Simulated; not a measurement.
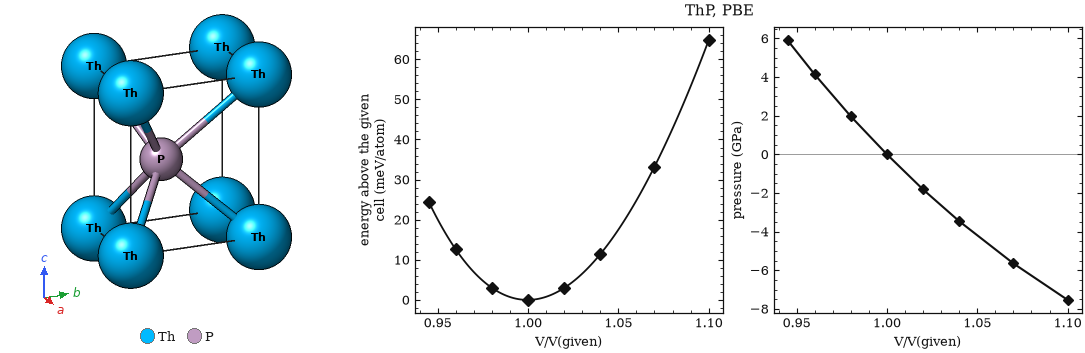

Caption: Energy above the given cell and pressure against V/V(given) for ThP, space group P-6m2 (No. 187) (cell built by us, not taken from a database). The conventional cell is drawn beside the plot.

V(given) is 25.40 Å³/atom.

A third-order Birch–Murnaghan fit gives V0 = 25.39 Å³/atom, B0 = 94.5 GPa and B′ = 3.7. The energy above the given cell is 24.53 meV/atom at V/V(given) 0.945 and 64.73 meV/atom at 1.100; the lowest computed point is at V/V(given) 1.000 (0.00 meV/atom), in a single well. The pressure falls from 5.9 GPa at V/V(given) 0.945 to −7.5 GPa at 1.100, and changes sign near 1.000. The solid is metallic at every point.

Calculation: plane-wave density functional theory, PAW datasets, Gaussian smearing 0.05 eV: equation of state, the given cell scaled in volume with shape and atoms relaxed at each volume (as far as symmetry leaves them free); third-order Birch-Murnaghan fit. Level: PBE, no spin polarisation.

| setting | value |
| --- | --- |
| PAW set | soft_2 |
| wave cutoff | 420 eV |
| k mesh | 10×10×10 |

Cell as given: a = 3.951 Å, b = 3.951 Å, c = 3.758 Å, α = 90.00°, β = 90.00°, γ = 120.00°; 2 atoms.

Wall time of the runs with 2 atoms in the input, where recorded: PBE fixed-volume relaxation (7 runs), 12 to 14 s each; PBE single point, 17 s. They ran on 2 threads of Arm Neoverse V2. Each time covers all that its run computed. The hosts were shared, so the times are rough. The program was a development build.
